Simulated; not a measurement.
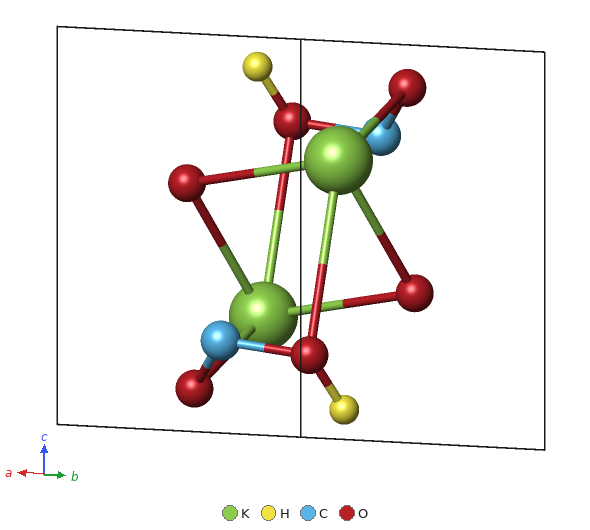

The crystal in a ball-and-stick representation, seen along [110]. The edges of the conventional unit cell are marked.

The cell measures a = 4.196 Å, b = 5.248 Å, c = 6.024 Å, α = 108.58°, β = 100.35°, γ = 95.29°.

What is the chemical formula?

Answer. KHCO3. The cell holds 2 K, 2 H, 2 C, 6 O, counting shared atoms by their share.

What is the coordination of H?

Answer. Each H has one O at about 1.0 Å.

How do the bonded atoms link up through the crystal?

Answer. With all bonds counted the structure is a three-dimensional framework. Leaving out the bonds to K, what remains is separate HCO3 groups.

Starting structure: a structure as deposited in the Crystallography Open Database. Earlier steps of the study may have refined or changed the cell and positions. It went into a calculation with the program.

At this level of theory the cell isn't at rest (compressed, at 5 GPa), so its distances can differ from those at equilibrium, the more so the softer the solid.

The run behind this (12 atoms in its input) took 48 s of wall time on one thread of Arm Neoverse V1. The command was `dft run input.yaml --threads 1 --pin off --max-ram 2560MiB --backend cpu --events-out ev --progress --plain --runs-dir out`. The host was shared with other jobs. The program was a development build.
